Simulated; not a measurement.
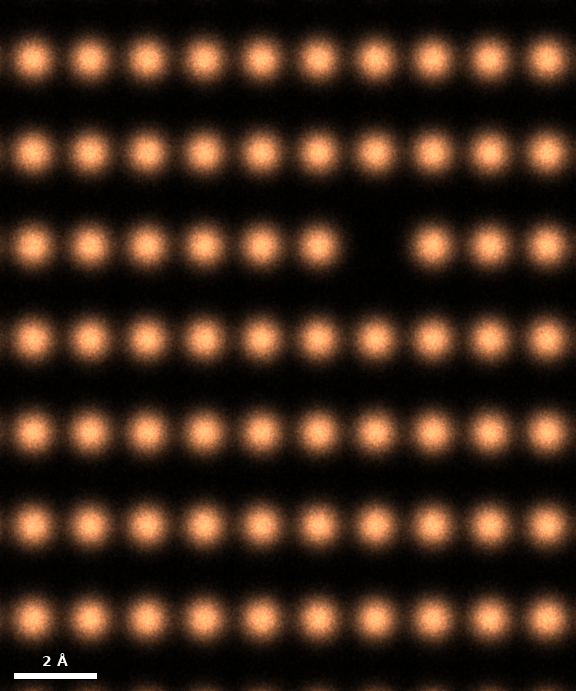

HAADF-like image of Zn (Fm-3m, No. 225) along [211]. Simulation: incoherent imaging, intensity Z^1.7 per atom, probe width 0.75 Å, thin sample. Shot noise was added.

The sample is 1 repeat (4.8 Å) thick. One point defect was put into the perfect crystal, without relaxing the atoms around it. Brightness is counted from the darkest point of the image. Host structure: the input geometry of a calculation; the starting structure was generated, so it need not be a known form of this composition.

### Where is the defect (in Å from the left and the top edge), and what does its contrast suggest?

At about 9 Å from the left and 6 Å from the top. The column has all but vanished there, which points to a vacancy or a much lighter atom. The column holds 1 atom (Zn) through the sample, and one Zn atom is missing, so its peak vanishes.

Run time: the PBE single point behind this took 0.26 s on 4 threads (processor not recorded). The program was a development build.
